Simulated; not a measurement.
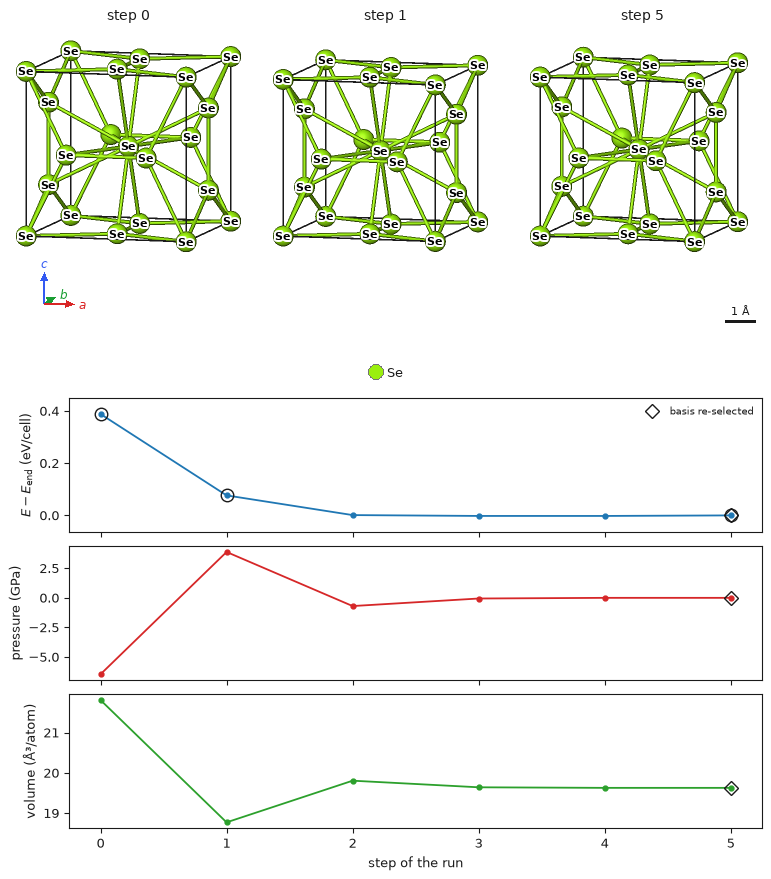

Frames of a relaxation of crystalline Se (a generated structure, set up in Pm-3n), marked on the history of the run. A ball-and-stick model of the cell of the calculation, seen slightly off an axis.

Phase: A15.

Level of theory: DFT, PBEsol, plane waves (420 eV) with PAW, scalar-relativistic.

Input
```yaml
crystal:
  lattice:
    - [5.5877784105, 0.0, 0.0]
    - [0.0, 5.5877784105, 0.0]
    - [0.0, 0.0, 5.5877784105]
  atoms:
    - { symbol: Se, position: [0.0, 0.0, 0.0] }
    - { symbol: Se, position: [0.5, 0.5, 0.5] }
    - { symbol: Se, position: [0.25, 0.0, 0.5] }
    - { symbol: Se, position: [0.75, 0.0, 0.5] }
    - { symbol: Se, position: [0.5, 0.25, 0.0] }
    - { symbol: Se, position: [0.5, 0.75, 0.0] }
    - { symbol: Se, position: [0.0, 0.5, 0.25] }
    - { symbol: Se, position: [0.0, 0.5, 0.75] }
hamiltonian:
  xc: pbesol
  pseudopotentials:
    kind: paw
    paw:
      Se: "pseudopotentials/Se.paw"
basis:
  ecutwfc: 420
  fft_grid_basis: typed
kpoints:
  mp_grid: { grid: [5, 5, 5], shift: [0, 0, 0] }
magnetization:
  spin_polarized: false
scf:
  occupations: { method: fermi_dirac, width: 0.1 }
relax:
  max_steps: 60
  f_tol: 0.01
  cell: {}
```

Run as
```bash
dft run input.yaml --threads 4 --pin off --max-ram 8192MiB --backend cpu --events-out ev --progress --plain --runs-dir out
```

**What happens along the run?**

No atom moves by more than 0.005 Å relative to the cell. The volume changes by −10.0 %, with a = b = c 5.588 → 5.395 Å (−3.4 %). Among the contacts that change: Se1–Se3 3.124 → 3.016 Å, Se3–Se4 2.794 → 2.698 Å. The space group stays Pm-3n (No. 223). The energy falls by 0.388 eV per cell of the calculation in 4 accepted moves (5 points after the start). All forces vanish by symmetry, so only the cell relaxes. The pressure goes from −6.46 to 0.00 GPa. At 1 point the geometry stayed and the basis and grid were re-selected for the new cell (energy shift of 2.1 meV per cell of the calculation at most each time). The program noted that a PAW file was made for another functional than the run's. Energy changes below include the shifts from bases selected anew. From step 0 to 1: volume −13.9 %, energy −0.312 eV per cell of the calculation. From step 1 to 5: volume +4.6 %, energy −76.6 meV per cell of the calculation.

Run time: the PBEsol relaxation behind this (8 atoms in its input) took 12 s (wall time) on 4 threads of Arm Neoverse V1, with a peak memory of 0.62 GiB. The host was shared, so the time is rough. The program was a development build.
